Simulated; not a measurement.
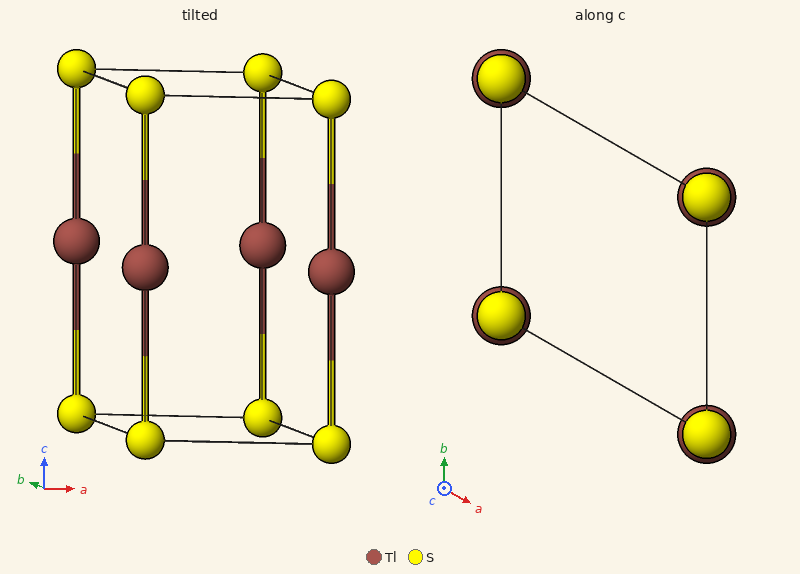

Ball-and-stick representation of a periodic structure, projected slightly off an axis and along the c axis. The conventional unit cell is outlined; an atom on or near a face, edge or corner is repeated at each equivalent position. Cell: a = 3.14 Å, b = 3.14 Å, c = 5.81 Å, α = 90.00°, β = 90.00°, γ = 120.00°.

It goes back to a random cell made by a generator, so it need not be a real form of the compound. Earlier steps of the study may have refined or changed the cell and positions. It was run through an electronic-structure code as a DFT input.

Q: What is this?

A: The structure is one of TlS. It takes space group P6/mmm (No. 191) on a primitive hexagonal lattice. With Z = 1, the cell contains 1 Tl, 1 S. The neighbours of Tl are two S in a linear arrangement at about 2.9 Å. S is coordinated by two Tl in a linear arrangement at about 2.9 Å. Not all metal-metal contacts are counted. The bonds build TlS chains along [001].

Setup: unnamed code, DFT PBE, scalar-relativistic, plane waves, PAW; an energy cutoff of 420 eV, Brillouin-zone sampling on a 24×24×10 mesh, Gaussian smearing of 0.1 eV, no spin polarisation.

Q: Predict the gap.

A: A metal: bands cross the Fermi level.

Q: What net charge does each kind of atom have (Bader)?

A: Tl +0.34 e; S -0.34 e.

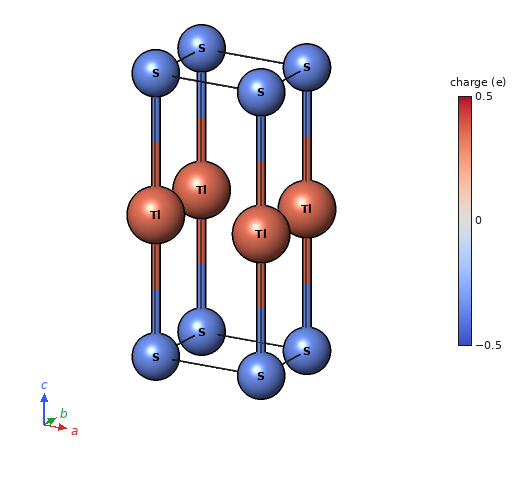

The atoms coloured by those charges. The run's cell of 2 atoms is drawn.

Q: Has the structure come to rest?

A: Yes. All forces vanish to within 0.01 eV/Å. The pressure is 0.0 GPa, close to zero.

Run time: the PBE single point behind this (2 atoms in its input) took 36 s on one thread of Arm Neoverse V1, with a peak memory of 0.56 GiB. The command was `dft run input.yaml --threads 1 --pin off --max-ram 2560MiB --backend cpu --events-out ev --progress --plain --runs-dir out`. The host was shared, and the program was a development build.
